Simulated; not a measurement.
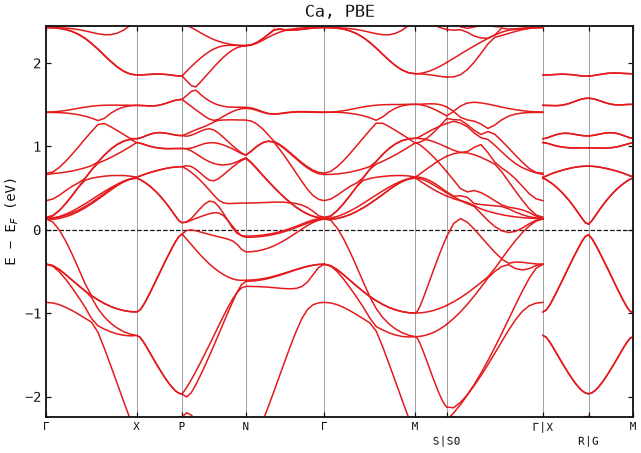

Band structure of Ca, space group I4_1/amd (No. 141), 6 atoms in the cell. DFT PBE, scalar-relativistic, plane waves, PAW, no spin polarisation, 8×8×8 k mesh, 420 eV cutoff, Gaussian smearing of 0.1 eV. Energies are counted from the Fermi level.

A metal: bands cross the Fermi level along this path. The last band that the electron count would fill rises to 0.14 eV above the Fermi level between S0 and Γ, leaving holes there, and the next band dips to 0.09 eV below it at N, holding electrons: an overlap of 0.23 eV. At Γ the nearest levels lie 0.41 eV below and 0.13 eV above the Fermi level.

The structure is an invented one, so it need not be a known or stable phase.

The PBE single point behind this (6 atoms in its input) took 3.3 min (wall time) on one thread of Arm Neoverse V1, with a peak memory of 1.1 GiB. The host was shared with other jobs. The program was a development build.
